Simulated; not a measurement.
Geometry relaxation of MgMo₄Te₈ (part 2 of 2)

The same run, continued: MgMo₄Te₈ (slab, 13 atoms in the cell); DFT r2SCAN, scalar-relativistic, plane waves, PAW, no spin polarisation; cutoff 500 eV, 2×2×1 k-mesh, Fermi–Dirac smearing of 0.05 eV. It belongs to a series of runs on one base structure; here: end point A relaxed.

Geometry of the input (Å; fractional positions):
```
7.1000  0.0000  0.0000
-3.5500  6.1488  0.0000
0.0000  0.0000  16.1500
Mo 0.0000  0.0000  0.1594
Te 0.3333  0.1667  0.2570
Te 0.3333  0.1667  0.0619
Mo 0.0000  0.5000  0.1594
Te 0.3333  0.6667  0.2570
Te 0.3333  0.6667  0.0619
Mo 0.5000  0.0000  0.1594
Te 0.8333  0.1667  0.2570
Te 0.8333  0.1667  0.0619
Mo 0.5000  0.5000  0.1594
Te 0.8333  0.6667  0.2570
Te 0.8333  0.6667  0.0619
Mg 0.1515  0.8221  0.3864
```

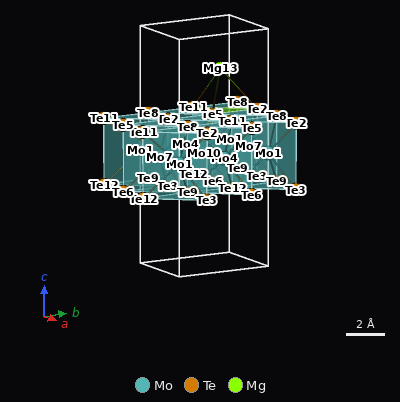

**Figure 1.** The geometry at step 4 of the log (polyhedral view of the cell of the calculation, with the vacuum cut short, seen slightly off an axis; polyhedra are completed across the faces of the cell; atoms are numbered from 1 in the order of the input).

### Output, continued
```
  k-point 0: bands = ["-75.7211", "-59.9168", "-59.9097", "-59.9096", "-59.8401", "-40.8280", "-40.8279", "-40.8156", "-34.7809", "-34.7681", "-34.7678", "-34.7629", "-34.7626", "-34.7399", "-34.7259", "-34.7256", "-34.7221", "-34.7179", "-34.7069", "-34.7067", "-34.6851", "-34.6849", "-34.6849", "-34.6797", "-34.6795", "-34.6735", "-34.6735", "-34.6661", "-34.6528", "-34.6528", "-34.6437", "-34.6437", "-34.6415", "-34.6256", "-34.6256", "-34.6096", "-34.6096", "-34.6090", "-34.5964", "-34.5964", "-34.5957", "-34.5935", "-34.5935", "-34.5844", "-34.5643", "-34.5588", "-34.5545", "-34.5545", "-33.3495", "-33.3227", "-33.3227", "-33.3162", "-33.2513", "-33.2512", "-33.2161", "-33.2127", "-33.2126", "-33.1758", "-33.1700", "-33.1700", "-10.4421", "-9.4181", "-8.3927", "-8.3924", "-8.3543", "-8.0398", "-8.0395", "-8.0031", "-3.0401", "-2.9339", "-2.9338", "-2.5865", "-2.0816", "-2.0446", "-2.0444", "-0.8924", "-0.8920", "-0.8201", "0.2498", "0.2582", "0.2583", "0.4079", "0.8510", "0.8516", "0.9337", "0.9337", "0.9641", "1.7414", "1.7416", "1.9277", "1.9278", "1.9339", "2.1302", "2.2428", "2.2428", "2.2916", "3.4765", "4.2000", "4.2210", "4.2211", "4.5562", "4.5740", "4.5740", "5.6968", "5.6971", "5.9113", "5.9117", "6.1444", "6.2039", "6.2041", "6.4133", "6.5232", "6.5234", "6.5400", "6.8304", "6.8312", "7.5696"]
  k-point 1: bands = ["-75.7211", "-59.9144", "-59.9119", "-59.9097", "-59.8402", "-40.8280", "-40.8279", "-40.8156", "-34.7758", "-34.7680", "-34.7636", "-34.7630", "-34.7574", "-34.7479", "-34.7261", "-34.7243", "-34.7221", "-34.7152", "-34.7095", "-34.7069", "-34.6880", "-34.6830", "-34.6823", "-34.6814", "-34.6774", "-34.6707", "-34.6690", "-34.6648", "-34.6558", "-34.6511", "-34.6500", "-34.6498", "-34.6458", "-34.6255", "-34.6251", "-34.6120", "-34.6077", "-34.6015", "-34.6001", "-34.6000", "-34.5979", "-34.5953", "-34.5921", "-34.5839", "-34.5629", "-34.5591", "-34.5564", "-34.5550", "-33.3214", "-33.2974", "-33.2884", "-33.2789", "-33.2661", "-33.2579", "-33.2530", "-33.2370", "-33.2098", "-33.2044", "-33.1801", "-33.1756", "-9.6238", "-9.5916", "-8.8573", "-8.8243", "-8.4540", "-8.4245", "-8.0581", "-8.0331", "-2.1809", "-2.0880", "-1.8988", "-1.7647", "-1.6289", "-1.6067", "-0.7297", "-0.7058", "-0.6756", "-0.6137", "-0.4348", "-0.4025", "-0.3605", "-0.3221", "-0.0827", "-0.0614", "0.8841", "0.9083", "1.0784", "1.1062", "1.1606", "1.4373", "1.5503", "1.5756", "1.8840", "1.9365", "2.3243", "2.4120", "3.1305", "4.1606", "4.2711", "4.3001", "4.4921", "4.6099", "4.6178", "4.8847", "4.9038", "4.9388", "4.9846", "5.0371", "5.2060", "6.0796", "6.3597", "6.3867", "6.4541", "6.5855", "7.4328", "7.8241", "8.4318"]
  k-point 2: bands = ["-75.7211", "-59.9143", "-59.9121", "-59.9096", "-59.8402", "-40.8280", "-40.8279", "-40.8156", "-34.7757", "-34.7681", "-34.7636", "-34.7630", "-34.7576", "-34.7477", "-34.7263", "-34.7240", "-34.7222", "-34.7151", "-34.7099", "-34.7066", "-34.6880", "-34.6829", "-34.6827", "-34.6812", "-34.6772", "-34.6707", "-34.6690", "-34.6648", "-34.6559", "-34.6511", "-34.6500", "-34.6498", "-34.6458", "-34.6255", "-34.6251", "-34.6120", "-34.6077", "-34.6015", "-34.6001", "-34.6000", "-34.5979", "-34.5953", "-34.5921", "-34.5839", "-34.5629", "-34.5591", "-34.5564", "-34.5550", "-33.3213", "-33.2975", "-33.2883", "-33.2791", "-33.2661", "-33.2581", "-33.2529", "-33.2369", "-33.2097", "-33.2044", "-33.1801", "-33.1757", "-9.6236", "-9.5919", "-8.8572", "-8.8245", "-8.4537", "-8.4247", "-8.0580", "-8.0333", "-2.1804", "-2.0882", "-1.8987", "-1.7648", "-1.6288", "-1.6068", "-0.7307", "-0.7052", "-0.6755", "-0.6137", "-0.4346", "-0.4025", "-0.3605", "-0.3221", "-0.0826", "-0.0615", "0.8842", "0.9082", "1.0781", "1.1067", "1.1609", "1.4370", "1.5505", "1.5755", "1.8839", "1.9365", "2.3244", "2.4119", "3.1301", "4.1607", "4.2711", "4.3005", "4.4921", "4.6099", "4.6179", "4.8845", "4.9041", "4.9390", "4.9845", "5.0374", "5.2058", "6.0794", "6.3597", "6.3864", "6.4540", "6.5856", "7.4315", "7.8257", "8.4313"]
  k-point 3: bands = ["-75.7211", "-59.9143", "-59.9120", "-59.9097", "-59.8402", "-40.8280", "-40.8279", "-40.8156", "-34.7758", "-34.7680", "-34.7636", "-34.7630", "-34.7575", "-34.7478", "-34.7262", "-34.7242", "-34.7221", "-34.7152", "-34.7096", "-34.7068", "-34.6880", "-34.6830", "-34.6824", "-34.6813", "-34.6774", "-34.6707", "-34.6690", "-34.6648", "-34.6558", "-34.6511", "-34.6500", "-34.6498", "-34.6458", "-34.6255", "-34.6251", "-34.6120", "-34.6077", "-34.6015", "-34.6001", "-34.6000", "-34.5979", "-34.5953", "-34.5921", "-34.5839", "-34.5629", "-34.5591", "-34.5564", "-34.5550", "-33.3214", "-33.2975", "-33.2883", "-33.2790", "-33.2661", "-33.2580", "-33.2529", "-33.2370", "-33.2098", "-33.2044", "-33.1801", "-33.1756", "-9.6238", "-9.5917", "-8.8573", "-8.8243", "-8.4539", "-8.4246", "-8.0581", "-8.0332", "-2.1807", "-2.0880", "-1.8988", "-1.7647", "-1.6288", "-1.6067", "-0.7300", "-0.7056", "-0.6756", "-0.6137", "-0.4348", "-0.4025", "-0.3605", "-0.3221", "-0.0827", "-0.0614", "0.8841", "0.9082", "1.0783", "1.1063", "1.1607", "1.4372", "1.5504", "1.5756", "1.8839", "1.9365", "2.3243", "2.4120", "3.1304", "4.1606", "4.2711", "4.3002", "4.4921", "4.6099", "4.6178", "4.8846", "4.9039", "4.9389", "4.9846", "5.0372", "5.2059", "6.0796", "6.3597", "6.3866", "6.4541", "6.5855", "7.4324", "7.8245", "8.4316"]
--- Relaxed structure (7 steps of the walk, 7 accepted, 0 SCFs on fresh bases) ---
  F+E_penalty+E_count = -77757.43404107 eV   max|allowed force component| = 8.861e-3 eV/Å
  atoms:
    - { symbol: Mo, position: [-0.00019104421877462604, -0.0017910987247081282, 0.15691284497167104] }
    - { symbol: Te, position: [0.33383031677915187, 0.1690793659944919, 0.2671326592970273] }
    - { symbol: Te, position: [0.3309541192157732, 0.1633482637489951, 0.044390711369026066] }
    - { symbol: Mo, position: [-0.00018559277731006185, 0.5010709996449427, 0.1569150382351763] }
    - { symbol: Te, position: [0.33383567423698035, 0.6642120733142193, 0.2671318724655707] }
    - { symbol: Te, position: [0.33095489040095105, 0.6670628050197661, 0.04439118418523903] }
    - { symbol: Mo, position: [0.4969928543394926, -0.0017735733527845913, 0.15690742819110975] }
    - { symbol: Te, position: [0.8322126343908874, 0.16584105787302736, 0.2680185900487982] }
    - { symbol: Te, position: [0.8322273477936476, 0.1658519228520061, 0.04641887402130178] }
    - { symbol: Mo, position: [0.4988563732069198, 0.499157000986743, 0.15255615779762302] }
    - { symbol: Te, position: [0.8289204633629325, 0.6641935023498133, 0.2671298474643301] }
    - { symbol: Te, position: [0.8346560699849703, 0.6670568970969414, 0.04439207178820764] }
    - { symbol: Mg, position: [0.16508979328437806, 0.8321673831965458, 0.42739282016491886] }
```

### Trajectory as extended XYZ (Å, eV, eV/Å), 7 frames, from step=1 to step=7
```
13
Lattice="7.1000 0.0000 0.0000 -3.5500 6.1488 0.0000 0.0000 0.0000 16.1500" Properties=species:S:1:pos:R:3:forces:R:3 step=1 energy=-77754.02682
Mo    0.0000    0.0000    2.5750    0.0672  -0.0378   0.3744
Te    1.7750    1.0248    4.1500    0.0120   0.0077   3.7075
Te    1.7750    1.0248    1.0000   -0.0040   0.0716  -4.0799
Mo   -1.7750    3.0744    2.5750    0.0005   0.0773   0.3785
Te    0.0000    4.0992    4.1500    0.0505  -0.0083   3.6524
Te    0.0000    4.0992    1.0000    0.0586  -0.0402  -4.0821
Mo    3.5500    0.0000    2.5750   -0.0670  -0.0384   0.3616
Te    5.3250    1.0248    4.1500    0.0008   0.0012   3.9890
Te    5.3250    1.0248    1.0000    0.0031   0.0030  -4.1020
Mo    1.7750    3.0744    2.5750   -0.0087  -0.0094  -0.0690
Te    3.5500    4.0992    4.1500   -0.1625  -0.0864   3.4655
Te    3.5500    4.0992    1.0000   -0.0586  -0.0356  -4.0867
Mg   -1.8430    5.0552    6.2400    0.1084   0.0954   0.4931
13
Lattice="7.1000 0.0000 0.0000 -3.5500 6.1488 0.0000 0.0000 0.0000 16.1500" Properties=species:S:1:pos:R:3:forces:R:3 step=2 energy=-77757.10455
Mo    0.0018   -0.0005    2.5866    0.0738  -0.0187  -0.2751
Te    1.7759    1.0326    4.3263    0.0028   0.1432   0.5695
Te    1.7748    1.0264    0.8008   -0.0006  -0.0415  -0.2604
Mo   -1.7747    3.0762    2.5868    0.0153   0.0723  -0.2778
Te    0.0092    4.0953    4.3233    0.1550  -0.0829   0.5401
Te    0.0013    4.0981    0.8007   -0.0342   0.0186  -0.2615
Mo    3.5483   -0.0009    2.5863   -0.0715  -0.0351  -0.2630
Te    5.3250    1.0248    4.3478    0.0016   0.0017   0.5438
Te    5.3252    1.0250    0.8025    0.0019   0.0020  -0.2360
Mo    1.7734    3.0729    2.5646   -0.0410  -0.0391  -1.1430
Te    3.5354    4.0913    4.3137   -0.2357  -0.1325   0.4497
Te    3.5484    4.0982    0.8008    0.0275   0.0155  -0.2652
Mg   -1.8370    5.0606    6.2999    0.1053   0.0966   0.8774
13
Lattice="7.1000 0.0000 0.0000 -3.5500 6.1488 0.0000 0.0000 0.0000 16.1500" Properties=species:S:1:pos:R:3:forces:R:3 step=3 energy=-77757.26098
Mo    0.0372   -0.0215    2.6017   -0.1309   0.0753  -0.2453
Te    1.7739    1.1132    4.3651   -0.0053  -0.4672  -0.0602
Te    1.7750    0.9485    0.7260   -0.0109   0.3789   0.1914
Mo   -1.7751    3.1172    2.6014    0.0001  -0.1528  -0.2469
Te    0.0800    4.0520    4.3604   -0.4086   0.2241  -0.0533
Te   -0.0634    4.1357    0.7272    0.3181  -0.2001   0.1873
Mo    3.5110   -0.0225    2.6041    0.1302   0.0747  -0.2454
Te    5.3253    1.0252    4.3589   -0.0044  -0.0026   0.1296
Te    5.3231    1.0235    0.8417    0.0070   0.0054   0.0106
Mo    1.7682    3.0670    2.4200   -0.0052  -0.0014  -0.1678
Te    3.4607    4.0478    4.3471    0.3944   0.2220  -0.0333
Te    3.6072    4.1321    0.7291   -0.3166  -0.1867   0.1790
Mg   -1.8161    5.0817    6.4574    0.0321   0.0305   0.3538
13
Lattice="7.1000 0.0000 0.0000 -3.5500 6.1488 0.0000 0.0000 0.0000 16.1500" Properties=species:S:1:pos:R:3:forces:R:3 step=4 energy=-77757.39430
Mo    0.0197   -0.0147    2.5599   -0.0233   0.0089  -0.0115
Te    1.7726    1.0360    4.3580   -0.0075   0.1660  -0.2129
Te    1.7720    1.0032    0.7261    0.0008  -0.0171   0.0966
Mo   -1.7772    3.0971    2.5596   -0.0026  -0.0249  -0.0107
Te    0.0115    4.0887    4.3551    0.1375  -0.0909  -0.2061
Te   -0.0181    4.1050    0.7265   -0.0142   0.0088   0.0976
Mo    3.5248   -0.0154    2.5607    0.0215   0.0109  -0.0126
Te    5.3227    1.0228    4.3429   -0.0006  -0.0015  -0.0201
Te    5.3223    1.0222    0.7836   -0.0021  -0.0017   0.0096
Mo    1.7683    3.0675    2.4662    0.0043   0.0057   0.1040
Te    3.5279    4.0854    4.3469   -0.1360  -0.0813  -0.1809
Te    3.5599    4.1037    0.7274    0.0127   0.0070   0.1015
Mg   -1.7993    5.0984    6.6271    0.0095   0.0101   0.2454
13
Lattice="7.1000 0.0000 0.0000 -3.5500 6.1488 0.0000 0.0000 0.0000 16.1500" Properties=species:S:1:pos:R:3:forces:R:3 step=5 energy=-77757.42110
Mo    0.0143   -0.0129    2.5483   -0.0175   0.0045  -0.0008
Te    1.7716    1.0351    4.3407   -0.0031   0.1026  -0.1208
Te    1.7714    1.0065    0.7232    0.0007  -0.0270   0.0533
Mo   -1.7780    3.0910    2.5481   -0.0032  -0.0177  -0.0014
Te    0.0100    4.0881    4.3387    0.0842  -0.0532  -0.1141
Te   -0.0157    4.1026    0.7235   -0.0231   0.0139   0.0536
Mo    3.5290   -0.0134    2.5486    0.0154   0.0071   0.0009
Te    5.3219    1.0218    4.3347   -0.0015  -0.0019  -0.0018
Te    5.3218    1.0216    0.7682   -0.0024  -0.0020   0.0059
Mo    1.7688    3.0681    2.4693    0.0022   0.0026   0.0468
Te    3.5295    4.0859    4.3333   -0.0794  -0.0469  -0.0938
Te    3.5569    4.1017    0.7245    0.0223   0.0127   0.0535
Mg   -1.7945    5.1038    6.7389    0.0053   0.0054   0.1193
13
Lattice="7.1000 0.0000 0.0000 -3.5500 6.1488 0.0000 0.0000 0.0000 16.1500" Properties=species:S:1:pos:R:3:forces:R:3 step=6 energy=-77757.43249
Mo    0.0071   -0.0109    2.5400   -0.0040   0.0000  -0.0006
Te    1.7707    1.0396    4.3216   -0.0005   0.0173  -0.0117
Te    1.7706    1.0042    0.7223   -0.0010   0.0035  -0.0015
Mo   -1.7793    3.0831    2.5400   -0.0014  -0.0035  -0.0014
Te    0.0126    4.0849    4.3211    0.0150  -0.0087  -0.0106
Te   -0.0182    4.1028    0.7223    0.0027  -0.0027  -0.0011
Mo    3.5342   -0.0109    2.5400    0.0031   0.0011   0.0012
Te    5.3207    1.0204    4.3323    0.0003  -0.0002   0.0063
Te    5.3207    1.0205    0.7550    0.0000  -0.0004   0.0038
Mo    1.7698    3.0692    2.4674    0.0010   0.0006  -0.0165
Te    3.5276    4.0843    4.3198   -0.0152  -0.0082  -0.0090
Te    3.5589    4.1024    0.7225   -0.0033  -0.0019   0.0003
Mg   -1.7886    5.1101    6.8358    0.0031   0.0032   0.0411
13
Lattice="7.1000 0.0000 0.0000 -3.5500 6.1488 0.0000 0.0000 0.0000 16.1500" Properties=species:S:1:pos:R:3:forces:R:3 step=7 energy=-77757.43404
Mo    0.0050   -0.0110    2.5341    0.0026  -0.0011  -0.0020
Te    1.7700    1.0396    4.3142    0.0001   0.0001  -0.0005
Te    1.7699    1.0044    0.7169    0.0003  -0.0012   0.0038
Mo   -1.7801    3.0810    2.5342    0.0003   0.0026  -0.0023
Te    0.0123    4.0841    4.3142    0.0004   0.0001  -0.0006
Te   -0.0183    4.1016    0.7169   -0.0009   0.0011   0.0038
Mo    3.5349   -0.0109    2.5341   -0.0031  -0.0017  -0.0014
Te    5.3200    1.0197    4.3285   -0.0001  -0.0002  -0.0016
Te    5.3200    1.0198    0.7497   -0.0004  -0.0005  -0.0089
Mo    1.7699    3.0692    2.4638   -0.0007  -0.0006   0.0051
Te    3.5274    4.0840    4.3141   -0.0005  -0.0001  -0.0008
Te    3.5580    4.1016    0.7169    0.0014   0.0010   0.0035
Mg   -1.7821    5.1168    6.9024    0.0006   0.0006   0.0020
```

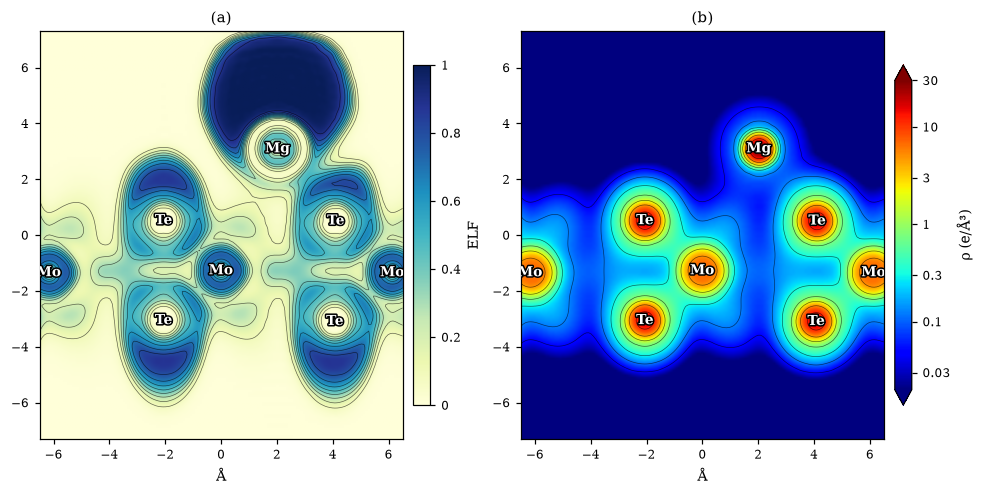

**Figure 2.** (a) ELF; (b) valence pseudo-density on the (110) plane of the calculation cell, a cut from vacuum to vacuum. Te–Mo (2.70 Å): the density is about 0.47 e/Å³ at the midpoint; the ELF is about 0.55 at the midpoint. Mg–Te (3.31 Å): the density is about 0.14 e/Å³ at the midpoint, with its minimum of 0.1 e/Å³ about 1.2 Å from Mg; the ELF is about 0.55 at the midpoint. Te–Mo (2.75 Å): the density is about 0.43 e/Å³ at the midpoint; the ELF is about 0.55 at the midpoint. The density dies away to nearly zero in the vacuum. The strong features right at Mo lie inside the PAW spheres (semicore, d or f shells) and say nothing about bonding. The plotted fields are those of the smooth pseudo-waves, so they aren't physical inside the PAW spheres.

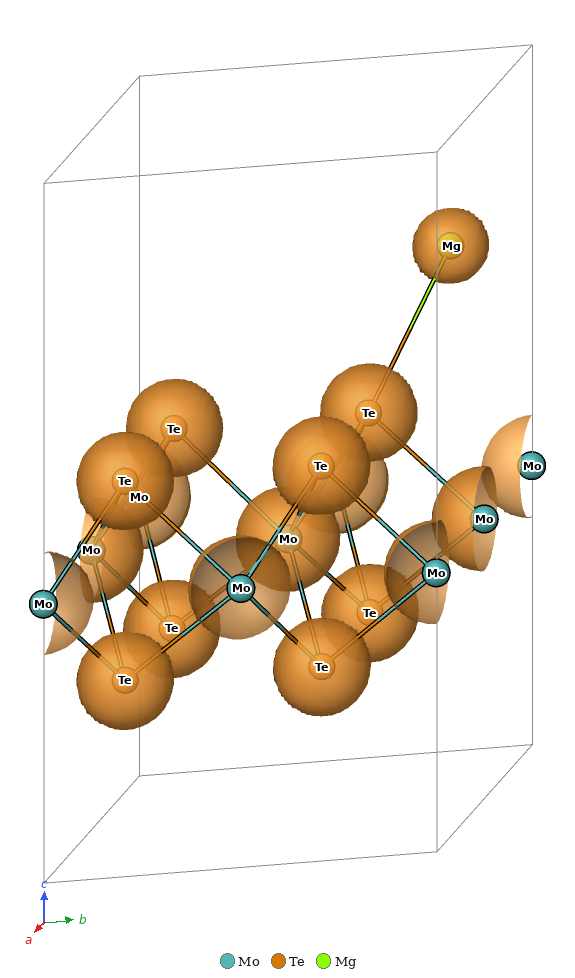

**Figure 3.** Isosurface of the valence charge density (pseudo) at 1 e/Å³ (orange), seen slightly off an axis. Sticks mark near contacts. At this value the density breaks into separate islands; it holds about 65 % of the electrons treated as valence (semicore included). It is pinched off along the Te–Mo (2.70 Å), Mg–Te (3.31 Å) and Te–Mo (2.75 Å) contacts. On the grid the lowest density along these lines, outside the cores, is 0.47 e/Å³ (Te–Mo, 2.70 Å), 0.1 e/Å³ (Mg–Te, 3.31 Å) and 0.43 e/Å³ (Te–Mo, 2.75 Å).

The r2SCAN relaxation behind this (13 atoms in its input) took 94 s of wall time on 4 threads of Intel Xeon 6975P-C (Granite Rapids), with a peak memory of 3.3 GiB. Command: `dft run input.yaml --threads 4 --pin off --max-ram 10240MiB --backend cpu --events-out ev --progress --plain --runs-dir out`. The host was shared, and the program was a development build.
